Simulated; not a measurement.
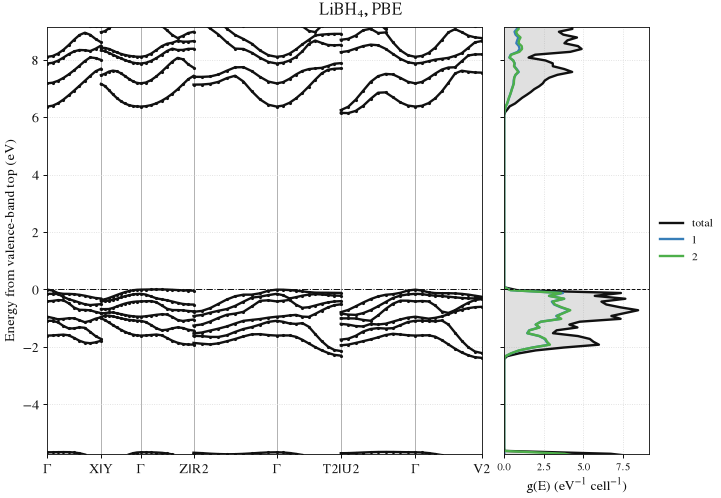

Band structure and density of states. Energies are counted from the top of the valence band. The partial curves are projected on Löwdin-orthogonalised atomic shells; they sum to less than the total at higher energies, where shells without a projector contribute.

Structure: LiBH₄, space group P1 (No. 1), 12 atoms in the cell.

Computed with an electronic-structure code: DFT PBE, scalar-relativistic, plane waves, PAW, no spin polarisation, 6×6×4 k mesh, 420 eV cutoff.

The numbered curves are projections. Which is which? The candidates: B 2p, H 1s.

Answer. 1 is B 2p; 2 is H 1s.

Is there a gap? Give its size, its kind and where the band edges lie.

Answer. An insulator. The gap along this path is 6.14 eV and indirect, from the valence-band top between Γ and Z to the conduction-band bottom between U2 and Γ; the smallest direct gap is 6.38 eV, at Γ.

The structure is an invented one, so it need not be a known or stable phase.

Time and hardware: the PBE single point behind this (12 atoms in its input) took 2 min (wall time) on one thread of Arm Neoverse V1, with a peak memory of 0.74 GiB. The host was shared with other jobs. The program was a development build.
